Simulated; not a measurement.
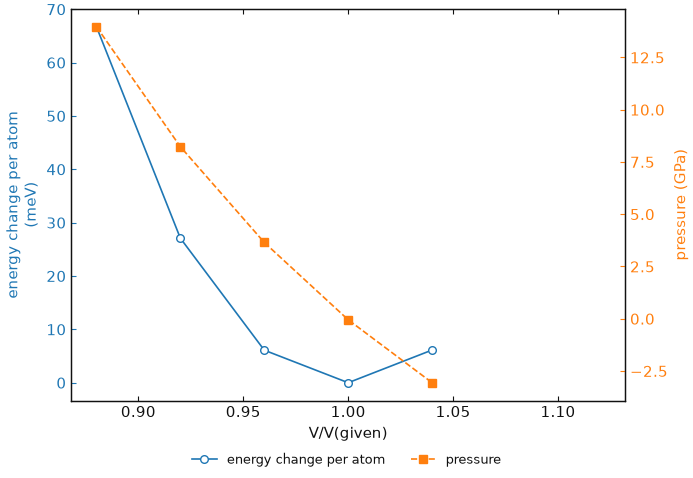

The plot gives the computed energy change per atom and pressure against V/V(given) for Si, space group P6_3/mmc (No. 194).

Structure:
```
Si
1.0
     2.72752    0.00000    0.00000
    -1.36376    2.36211    0.00000
     0.00000    0.00000    9.04766
Si
4
Cartesian
  0.0000 0.0000 9.0477
  0.0000 0.0000 4.5238
  0.0000 1.5747 2.2619
  1.3638 0.7874 6.7857
```

Computed with an electronic-structure code: plane-wave DFT, scalar-relativistic PAW made under PBE with cores redone for the functional, no dispersion; the given relaxed cell is scaled uniformly, energy at zero smearing counts from the unscaled cell, pressure at the given Fermi-Dirac smearing is positive in compression. Level: revPBE, no spin polarisation.

- wave cutoff: 420 eV
- smearing width: 0.1 eV
- k mesh: 15×15×4

V(given) is 14.57 Å³/atom.

The points at V/V(given) 1.08 and 1.12 are left out of the plot. What values does the calculation give there?

| V/V(given) | energy change per atom (meV) | pressure (GPa) |
| --- | --- | --- |
| 1.08 | 22.11 | −5.47 |
| 1.12 | 45.90 | −7.39 |

Cost: 7 timed runs behind this (revPBE equation of state; inputs of 4 atoms) took 1.7 to 2.4 s of wall time each (median 2.1 s), on 2 threads of Arm Neoverse V2. The hosts were shared, so the times are rough. The program was a development build.
